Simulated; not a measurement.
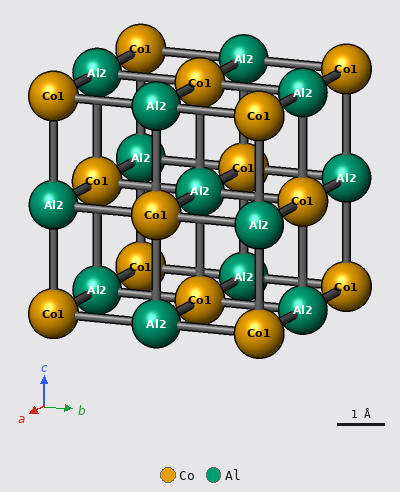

The structure as given in the input (ball-and-stick view of the cell 4 times as large as that of the calculation, set on its symmetry axes, seen slightly off an axis; atoms are numbered from 1 in the order of the input).

## Geometry relaxation, with input and output: AlCo

AlCo (Fm-3m, 2 atoms in the cell), computed with DFT, PBE, all-electron LAPW, scalar-relativistic, no spin polarisation.

It belongs to a series of runs on one base structure; here: rocksalt relaxed under pressure, LAPW. Figures and captions count atoms from 1; the log counts them from 0 in places.

**Input**
```yaml
crystal:
  lattice:
    - [0.0, 2.3959821988, 2.3959821988]
    - [2.3959821988, 0.0, 2.3959821988]
    - [2.3959821988, 2.3959821988, 0.0]
  atoms:
    - { symbol: Co, position: [0.0, 0.0, 0.0] }
    - { symbol: Al, position: [0.5, 0.5, 0.5] }
kpoints:
  mp_grid: { grid: [14, 14, 14] }
scf:
  occupations: { method: fermi_dirac, width: 0.1 }
hamiltonian:
  xc: pbe
  pseudopotentials: { kind: all_electron, lapw: { basis_error: 0.0005 } }
output:
  forces: true
  stress: true
  eigenvalues: true
relax:
  f_tol: 0.005
  max_steps: 12
  cell: { p_target: 0.03, stress_tol: 0.03 }
```

Launch command:
```bash
dft run input.yaml --threads 1 --pin off --max-ram 3584MiB --backend cpu --events-out ev --progress --plain --runs-dir out
```

**What the program printed**
```
The last accepted step is kept in [file] (removed where the run ends without a failure and the disk answers)
LAPW: plane waves up to 9.293 Å⁻¹, error target 5.0e-4 eV per atom; small_component_spin mean_spin; Al in spheres of 1.075 Å, 11 of its electrons in bands, Dirac shells []; Co in spheres of 1.249 Å, 17 of its electrons in bands, Dirac shells [] (how accurate: hamiltonian.pseudopotentials.lapw.basis_error, Limitations)
Engine: dft, aarch64-unknown-linux-gnu
Pseudopotentials: kind: all_electron
Pseudopotential: Co, LAPW, valence charge 17, lapw/all_electron/scalar/gaussian/Co, Koelling and Harmon's equation, gaussian nucleus
Pseudopotential: Al, LAPW, valence charge 11, lapw/all_electron/scalar/gaussian/Al, Koelling and Harmon's equation, gaussian nucleus
Functional definition: PBE
  parameter kappa = 0.804
  parameter beta = 0.06672455060314922
  exchange = pbe_x(kappa = kappa, mu = beta*pi^2/3)
  correlation = pbe_c(beta = beta)
Crystal: 2 atoms, lattice volume = 27.509 Å³
Basis set: ecut = 329.02418864416273 eV, 339 PW (Γ), exchange–correlation at level 2
Bands: 18, of which v1, the nominal top of the filled ones, is band 14 counted from 1 (13 counted from 0)
Symmetry: 48 space group operations
Space group: Fm-3m (ITA 225), of the structure as read, at distance tolerance 3.0e-5 Å
k-points: 104 of 2744
Non-local potential: Co, projectors of the file, none
Non-local potential: Al, projectors of the file, none
Initial density: superposition of atomic densities (chi_scale 0.1, normalization cell, long waves kept (reshape's long-wave potential 0.00 eV rms))
Initial wavefunctions: plane waves of lowest kinetic energy (no species holds an atomic orbital)
Functional: x = pbe(κ = 0.804, μ = 0.2195149727645171), c = pbe(β = 0.06672455060314922)
iter 1 solved again at ethr=6.48e-3 eV; its pass at ethr=1.00e-1 eV (dr2=1.82e0 eV) is discarded
SCF iter   1: F=—  HF=-44525.656578 eV  |F-HF|=—  |Δ(HF+E_count)|=         —  Δρ=6.82e-2  dr2=1.81e0  ethr=6.48e-3  ⟨swp⟩=2.0  Hψ=12221  notcnv=0
preconditioner: auto → Kerker (q_TF=auto, 2.736 Å⁻¹)  [metal: Δε(μ)=0.012 eV  Ē_g=7.586 eV  σ=0.100 eV  W_gap=0.03  n_scr=14 (ndim 8)  ℏωp=24.5 eV  f_vac=0.000  D(μ)=1.06/eV (n_scr^D=14)]
SCF iter   2: F=—  HF=-44530.352095 eV  |F-HF|=—  |Δ(HF+E_count)|=    4.70e0  Δρ=1.30e-1  dr2=5.62e0  ethr=6.47e-3  ⟨swp⟩=3.0  Hψ=6196  notcnv=0  recentre
SCF iter   3: F=—  HF=-44524.749241 eV  |F-HF|=—  |Δ(HF+E_count)|=    5.60e0  Δρ=2.57e-2  dr2=2.82e-1  ethr=6.47e-3  ⟨swp⟩=3.0  Hψ=5786  notcnv=0
iter 4 solved again at ethr=5.33e-5 eV; its pass at ethr=1.01e-3 eV (dr2=1.49e-2 eV) is discarded
SCF iter   4: F=—  HF=-44524.662485 eV  |F-HF|=—  |Δ(HF+E_count)|=         —  Δρ=8.84e-3  dr2=1.49e-2  ethr=5.33e-5  ⟨swp⟩=2.0  Hψ=9317  notcnv=0
the basis was enlarged: its passes take 120.8 KiB over the memory plan, 1 of 1 planned eigensolver slots
SCF iter   5: F=—  HF=-44524.646939 eV  |F-HF|=—  |Δ(HF+E_count)|=   1.55e-2  Δρ=3.45e-3  dr2=1.74e-3  ethr=5.33e-5  ⟨swp⟩=2.0  Hψ=5156  notcnv=0
SCF iter   6: F=—  HF=-44524.639184 eV  |F-HF|=—  |Δ(HF+E_count)|=   7.75e-3  Δρ=1.15e-3  dr2=6.30e-4  ethr=6.21e-6  ⟨swp⟩=3.0  Hψ=5377  notcnv=0
SCF iter   7: F=—  HF=-44524.638934 eV  |F-HF|=—  |Δ(HF+E_count)|=   2.50e-4  Δρ=3.22e-4  dr2=4.72e-5  ethr=2.25e-6  ⟨swp⟩=2.0  Hψ=5154  notcnv=0
SCF iter   8: F=—  HF=-44524.638920 eV  |F-HF|=—  |Δ(HF+E_count)|=   1.39e-5  Δρ=7.97e-5  dr2=2.25e-6  ethr=1.69e-7  ⟨swp⟩=2.0  Hψ=5154  notcnv=0
SCF iter   9: F=-44524.638919 eV  HF=-44524.638919 eV  |F-HF|=2.08e-8  |Δ(HF+E_count)|=   8.50e-7  Δρ=1.24e-5  dr2=3.71e-8  ethr=8.03e-9  ⟨swp⟩=2.0  Hψ=5154  notcnv=0
SCF 1 converged in 9 iterations: F = -44524.638919 eV  dr2 = 3.71e-8
relax step   1: F+E_penalty+E_count = -44524.63891940 eV  Δ(F+E_penalty+E_count) = +0.000e0 eV  max|allowed force component| = 1.150e-30 eV/Å  Δτ_max = 0.0000 Å  P = -0.003 GPa  Ω = 27.509 Å³  (9 SCF iters, accepted)
Crystal: 2 atoms, lattice volume = 27.505 Å³
Basis set: ecut = 329.05610623822486 eV, 339 PW (Γ), exchange–correlation at level 2
Initial density: handed on by an earlier stage of this run
Initial wavefunctions: those handed on with the density
iter 1 solved again at ethr=2.24e-10 eV; its pass at ethr=1.00e-1 eV (dr2=6.27e-8 eV) is discarded
SCF iter   1: F=—  HF=-44524.638919 eV  |F-HF|=—  |Δ(HF+E_count)|=         —  Δρ=1.33e-5  dr2=5.43e-8  ethr=2.24e-10  ⟨swp⟩=4.0  Hψ=9117  notcnv=0
preconditioner: auto → Kerker (q_TF=auto, 2.736 Å⁻¹)  [metal: Δε(μ)=0.013 eV  Ē_g=6.921 eV  σ=0.100 eV  W_gap=0.03  n_scr=14 (ndim 8)  ℏωp=24.5 eV  f_vac=0.000  D(μ)=1.73/eV (n_scr^D=14)]
SCF iter   2: F=—  HF=-44524.638919 eV  |F-HF|=—  |Δ(HF+E_count)|=   1.59e-7  Δρ=2.60e-5  dr2=2.33e-7  ethr=1.94e-10  ⟨swp⟩=3.0  Hψ=5530  notcnv=0
SCF iter   3: F=-44524.638919 eV  HF=-44524.638919 eV  |F-HF|=9.15e-9  |Δ(HF+E_count)|=   1.91e-7  Δρ=7.27e-6  dr2=1.55e-8  ethr=1.94e-10  ⟨swp⟩=3.0  Hψ=5385  notcnv=0
SCF 2 converged in 3 iterations: F = -44524.638919 eV  dr2 = 1.55e-8
relax step   2: F+E_penalty+E_count = -44524.63891926 eV  Δ(F+E_penalty+E_count) = +1.462e-7 eV  max|allowed force component| = 7.560e-31 eV/Å  Δτ_max = 0.0000 Å  P = +0.015 GPa  Ω = 27.505 Å³  (3 SCF iters, accepted)
iter 1 solved again at ethr=5.45e-11 eV; its pass at ethr=1.00e-1 eV (dr2=1.53e-8 eV) is discarded
SCF iter   1: F=—  HF=-44524.638919 eV  |F-HF|=—  |Δ(HF+E_count)|=         —  Δρ=7.26e-6  dr2=1.53e-8  ethr=5.45e-11  ⟨swp⟩=2.0  Hψ=8381  notcnv=0
SCF iter   2: F=-44524.638919 eV  HF=-44524.638919 eV  |F-HF|=7.72e-8  |Δ(HF+E_count)|=   4.40e-9  Δρ=7.47e-6  dr2=1.85e-8  ethr=5.45e-11  ⟨swp⟩=2.7  Hψ=5289  notcnv=0
SCF 3 converged in 2 iterations: F = -44524.638919 eV  dr2 = 1.85e-8
relax step   3: F+E_penalty+E_count = -44524.63891920 eV  Δ(F+E_penalty+E_count) = +5.996e-8 eV  max|allowed force component| = 6.903e-31 eV/Å  Δτ_max = 0.0000 Å  P = +0.015 GPa  Ω = 27.505 Å³  stress off target by 1.52e-2 GPa  SCF on the basis re-selected at this cell (its energy is not comparable with the rows above)  (2 SCF iters)
```

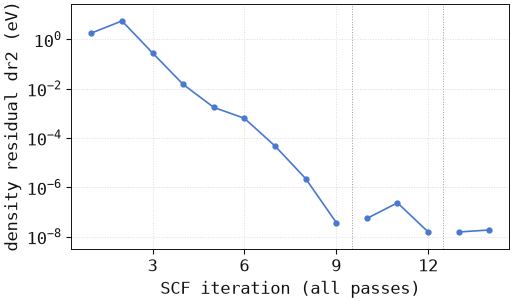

Convergence of the self-consistent field: density residual dr2 against the SCF iteration. The dotted lines part the SCF passes of the relaxation: geometry steps, rejected trials and re-solves on a re-selected basis. The passes take 9, 3 and 2 iterations.

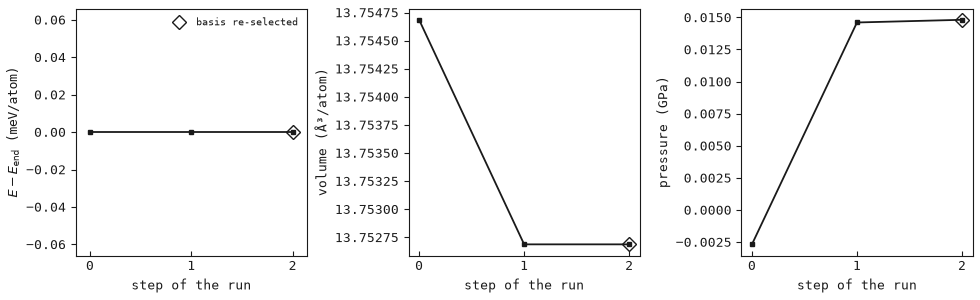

Progress of the relaxation, step by step (the first geometry is step 0 here and step 1 in the log). The atoms keep their places (all moves are under 0.005 Å). The cell stays as it was. The space group stays Fm-3m (No. 225). Over 1 geometry step the energy rises by next to nothing (0.0 meV per atom). All forces vanish by symmetry, so only the cell relaxes. Pressure: 0.00 GPa at the start and 0.01 GPa at the end. A last SCF at the same geometry on a re-selected plane-wave basis shifts the energy by next to nothing (0.0 meV per atom).

```
basis re-selected at this cell: Δ(F+E_penalty+E_count) = +5.996e-8 eV, ΔP = +0.000 GPa vs the last step (what re-selecting the basis moved, after the strain that the cell walked since its last selection, with what the two solves' SCF thresholds leave and, on support functions, any second-order correction that the steps lacked; it is no measure of the basis error at this ecutwfc). This SCF's stress stands 1.52e-2 GPa from its target on what of the cell is left free (relax.cell.stress_tol is 3.00e-2 GPa) and its largest allowed force component is 6.90e-31 eV/Å (relax.f_tol is 5.00e-3 eV/Å): within both
SCF converged after 2 iterations
Free energy (F): -44524.638919 eV
Harris-Foulkes:  -44524.638919 eV  (|F-HF|=7.72e-8)
Internal energy: -44524.578482 eV  (E = F + TS)
E sigma→0 (E₀):  -44524.608701 eV
Entropy (-TS):   -0.060437 eV (-30.219 meV/atom)
Fermi energy:    12.833831 eV
--- Per-component energies (eV) ---
  E_band       = -791.854269
  E_kinetic    = 45101.882719
  E_xc         = -2133.006647
  E_electrostatic = -87493.454554  (all electrons and nuclei)
  E_smearing   = -0.060437  (= −TS)
  E_closure    = 0.000000  (closes the sum)
  E_atoms      = -44513.072186  (free atoms, spherical and without spin; not in F)
  Σ components = -44524.638919   (vs F -44524.638919, Δ=0.00e0)
  Basis errors (estimates in eV, not in F): energy 1.7e-4 per atom: plane waves 1.6e-4 (9.1e-5 summed), levels above the bands 1.3e-33, relativity 1.2e-8, radial functions 1.1e-5, core shells 6.3e-10; eigenvalues (radial functions only) 4.4e-7; not estimated: angular momenta, meshes, grids; target (lapw.basis_error) 5.0e-4; muffin-tin radii Al 1.075 Å, Co 1.249 Å
--- Forces (eV/Å), atoms counted from 1 ---
  atom   1  Co     0.00000000     0.00000000     0.00000000
  atom   2  Al    -0.00000000    -0.00000000    -0.00000000
  max |Σ_I F_I| component: 5.42e-31 eV/Å
--- Stress (GPa, compression-positive) ---
        0.014814      -0.000000       0.000000
       -0.000000       0.014814       0.000000
        0.000000       0.000000       0.014814
  P = ⅓ Tr σ = 0.0148 GPa (0.148 kbar)
--- Band table (eV; the first three rows and the last of 104) ---
  k-point 0: bands = ["-89.7684", "-81.3092", "-51.2298", "-51.2298", "-51.2298", "-44.6483", "-44.6483", "-44.6483", "3.0848", "11.4248", "11.4248", "11.4248", "11.5687", "11.5687", "20.0854", "20.0854", "20.0854", "23.9984"]
  k-point 1: bands = ["-89.7684", "-81.3092", "-51.2299", "-51.2298", "-51.2298", "-44.6488", "-44.6484", "-44.6484", "3.1872", "11.3759", "11.4403", "11.4403", "11.5560", "11.5560", "19.3937", "20.0651", "20.0651", "23.3592"]
  k-point 2: bands = ["-89.7684", "-81.3091", "-51.2302", "-51.2299", "-51.2299", "-44.6502", "-44.6487", "-44.6487", "3.4927", "11.2259", "11.3982", "11.3982", "11.6101", "11.6101", "17.8889", "20.0192", "20.0192", "22.9415"]
  k-point 103: bands = ["-89.7681", "-81.3085", "-51.2321", "-51.2318", "-51.2305", "-44.6548", "-44.6537", "-44.6529", "8.6335", "9.8389", "10.0378", "10.9332", "12.4951", "12.9951", "13.1256", "13.5941", "14.5427", "23.4376"]
--- Relaxed structure (2 steps of the walk, 2 accepted, 1 SCFs on fresh bases) ---
  F+E_penalty+E_count = -44524.63891920 eV   max|allowed force component| = 6.903e-31 eV/Å   (the final SCF, on the basis selected at the relaxed cell)
  cell:  # Å, volume = 27.5054 Å³
    - [2.1957503432986318e-34, 2.395865993933586, 2.395865993933586]
    - [2.395865993933586, 3.057223219737354e-34, 2.395865993933586]
    - [2.395865993933586, 2.395865993933586, 1.176675936719514e-34]
  atoms:
    - { symbol: Co, position: [-1.3082950298056144e-38, 1.2265265904427634e-38, 4.6608010436825e-38] }
    - { symbol: Al, position: [0.5, 0.5, 0.5] }
```

**Trajectory as extended XYZ (Å, eV, eV/Å), 3 frames, from step=1 to step=3**
```
2
Lattice="0.0000 2.3960 2.3960 2.3960 0.0000 2.3960 2.3960 2.3960 0.0000" Properties=species:S:1:pos:R:3:forces:R:3 step=1 energy=-44524.63892 pressure_GPa=-0.00
Co    0.0000    0.0000    0.0000    0.0000   0.0000   0.0000
Al    2.3960    2.3960    2.3960    0.0000   0.0000   0.0000
2
Lattice="0.0000 2.3959 2.3959 2.3959 0.0000 2.3959 2.3959 2.3959 0.0000" Properties=species:S:1:pos:R:3:forces:R:3 step=2 energy=-44524.63892 pressure_GPa=0.01
Co    0.0000    0.0000    0.0000    0.0000   0.0000   0.0000
Al    2.3959    2.3959    2.3959    0.0000   0.0000   0.0000
2
Lattice="0.0000 2.3959 2.3959 2.3959 0.0000 2.3959 2.3959 2.3959 0.0000" Properties=species:S:1:pos:R:3:forces:R:3 step=3 energy=-44524.63892 pressure_GPa=0.01
Co    0.0000    0.0000    0.0000    0.0000   0.0000   0.0000
Al    2.3959    2.3959    2.3959    0.0000   0.0000   0.0000
```

**Results in brief**

| quantity | value |
| --- | --- |
| outcome | converged |
| space group (tolerance 0.01 Å) | Fm-3m (225) |
| electrons in bands | 28 |
| free energy | −44524.6389 eV |
| Fermi energy | 12.834 eV |
| pressure | 0.01 GPa |
| final volume | 27.51 Å³ |
| largest force (length of the vector) at the end | under 0.001 eV/Å |
| final cell | a = 3.388 Å, b = 3.388 Å, c = 3.388 Å, α = 60.00°, β = 60.00°, γ = 60.00° |
| hardware | 1 thread of Arm Neoverse V1, 24 GiB of memory available, shared host |
| wall time | 41 s |
| peak memory | 0.47 GiB |

**Remarks**

The run has no spin polarisation, so a magnetic state may lie lower.
